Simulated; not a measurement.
System: Mn, space group Fm-3m (No. 225).

Structure:
```
Mn
1.0
     0.00000    1.71493    1.71493
     1.71493    0.00000    1.71493
     1.71493    1.71493    0.00000
Mn
1
Direct
  0.00000 0.00000 0.00000
```

One of the inputs:
```
crystal:
  lattice:
    - [0.0, 1.6917514326, 1.6917514326]
    - [1.6917514326, 0.0, 1.6917514326]
    - [1.6917514326, 1.6917514326, 0.0]
  atoms:
    - { symbol: Mn, position: [0.0, 0.0, 0.0] }
hamiltonian:
  xc: lda
  pseudopotentials:
    kind: paw
    paw:
      Mn: "pseudopotentials/Mn.paw"
basis:
  ecutwfc: 420
  fft_grid_basis: typed
kpoints:
  mp_grid: { grid: [18, 18, 18], shift: [0, 0, 0] }
magnetization:
  spin_polarized: false
scf:
  occupations: { method: fermi_dirac, width: 0.1 }
  lower_state_search: "off"
output:
  stress: true
```

How it was computed, with an electronic-structure code: plane-wave DFT, scalar-relativistic PAW made under PBE with cores redone for the functional, no dispersion; the given relaxed cell is scaled uniformly, energy at zero smearing counts from the unscaled cell, pressure at the given Fermi-Dirac smearing is positive in compression. Level: LDA, no spin polarisation.

- wave cutoff: 420 eV
- smearing width: 0.1 eV
- k mesh: 18×18×18

V(given) is 10.09 Å³/atom.

Predict the energy change per atom against V/V(given). The V/V(given) takes the values 0.88, 0.92, 0.96, 1.00, 1.04, 1.08, 1.12.

A third-order Birch–Murnaghan fit gives V0 = 10.07 Å³/atom, B0 = 331 GPa and B′ = 4.4. The energy change per atom is 185 meV at V/V(given) 0.88 and 125 meV at 1.12; the lowest computed point is at V/V(given) 1.00 (0 meV), and no other minimum shows.

```json
{"V/V(given)": "0.88", "energy change per atom (meV)": "185"}
{"V/V(given)": "0.92", "energy change per atom (meV)": "75"}
{"V/V(given)": "0.96", "energy change per atom (meV)": "17"}
{"V/V(given)": "1.00", "energy change per atom (meV)": "0"}
{"V/V(given)": "1.04", "energy change per atom (meV)": "17"}
{"V/V(given)": "1.08", "energy change per atom (meV)": "60"}
{"V/V(given)": "1.12", "energy change per atom (meV)": "125"}
```

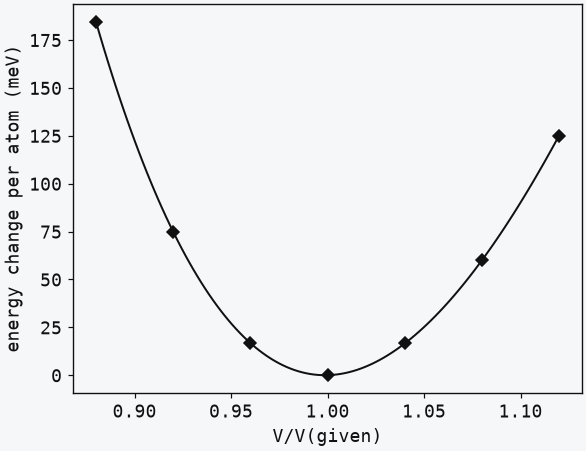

Caveats: held non-magnetic: a magnetic state may lie lower.

Timing: 7 timed runs behind this needed 0.8 to 1.1 s of wall time each (median 0.82 s), on 2 threads (processor not recorded). The program was a development build.
